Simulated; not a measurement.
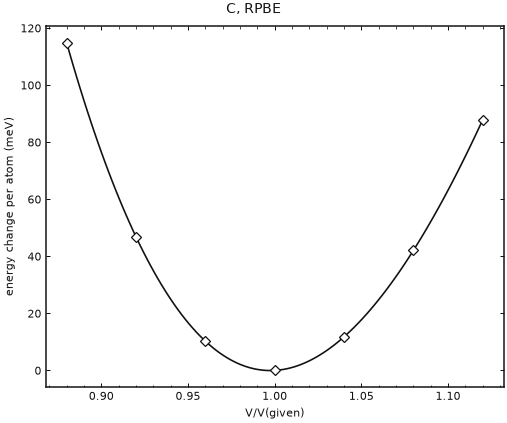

The plot gives the computed energy change per atom against V/V(given) for C, space group P6/mmm (No. 191).

The given structure:
```
CELL_PARAMETERS angstrom
7.36981 0.00000 0.00000
-3.68490 6.38244 0.00000
0.00000 0.00000 1.28864
ATOMIC_POSITIONS crystal
C 0.00000 0.00000 0.00000
C 0.33333 0.66667 0.50000
C 0.66667 0.33333 0.50000
```

Method: plane-wave DFT, scalar-relativistic PAW made under PBE with cores redone for the functional, no dispersion; the given relaxed cell is scaled uniformly, energy at zero smearing counts from the unscaled cell, pressure at the given Fermi-Dirac smearing is positive in compression. Level: RPBE, no spin polarisation.

- wave cutoff: 420 eV
- smearing width: 0.1 eV
- k mesh: 6×6×27

V(given) is 20.20 Å³/atom.

From this curve and the settings, what does the calculation give for the pressure at the same points?

The pressure falls from 17.04 GPa at V/V(given) 0.88 to −10.42 GPa at 1.12, and changes sign near 1.00.

| V/V(given) | pressure (GPa) |
| --- | --- |
| 0.88 | 17.04 |
| 0.92 | 10.23 |
| 0.96 | 4.54 |
| 1.00 | −0.23 |
| 1.04 | −4.24 |
| 1.08 | −7.60 |
| 1.12 | −10.42 |

Time and hardware: 7 timed runs behind this (RPBE equation of state; inputs of 3 atoms) took 0.8 to 1.3 s of wall time each (median 0.91 s), on 2 threads of AMD EPYC 9R45 (Zen 5). Launch command: `dft run input.yaml --threads 2 --pin off --max-ram 5120MiB --backend cpu --events-out ev --progress --plain --runs-dir out`. The hosts were shared, and the program was a development build.
